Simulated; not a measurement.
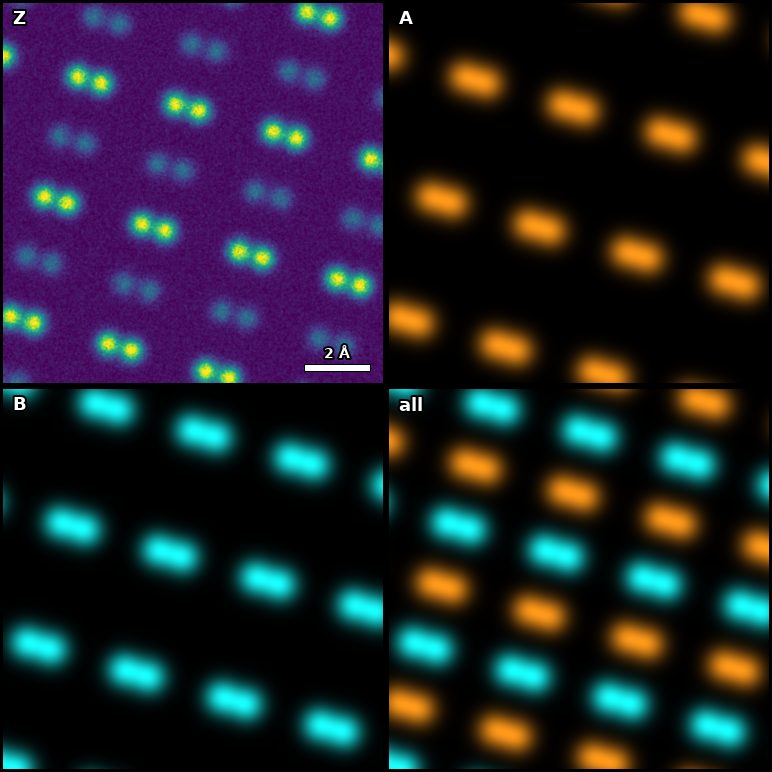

SiGe (Pmma, No. 51) along [101]. Panel Z: Simulation: incoherent imaging, intensity Z^1.6 per atom, probe width 0.54 Å, thin sample. The display is stretched by a gamma of 0.8; percentages refer to the linear signal. Shot noise was added. The other panels are simulated element maps (the number of atoms of one element along the beam, blurred by 0.9 Å; each on its own scale, no channelling); the last overlays them. Model: the input geometry of an electronic-structure calculation (not necessarily at equilibrium); the starting structure was generated, so it need not be a known form of this composition.

```yaml
crystal:
  lattice:
    - [3.92528, 0.00000, 0.00000]
    - [0.00000, 3.93059, 0.00000]
    - [0.00000, 0.00000, 5.53686]
  atoms:
    - { symbol: Si, position: [0.75000, 0.00000, 0.87999] }
    - { symbol: Si, position: [0.25000, 0.00000, 0.12001] }
    - { symbol: Ge, position: [0.25000, 0.50000, 0.36938] }
    - { symbol: Ge, position: [0.75000, 0.50000, 0.63062] }
```

Which element does each lettered map show?

Answer. A: Ge, B: Si. The projected cell (3.20 × 3.93 Å, 90°) holds 4 columns: 2 of Si and 2 of Ge. No column is shared by two of the mapped elements.

Run time: the HSE06 single point behind this (4 atoms in its input) took 19 s (wall time) on 4 threads of AMD EPYC 7R43 (Zen 3), with a peak memory of 1.2 GiB. Launch command: `dft run input.yaml --threads 4 --pin off --max-ram 3686MiB --backend cpu --events-out ev --progress --plain --runs-dir out`. The host was shared, and the program was a development build.
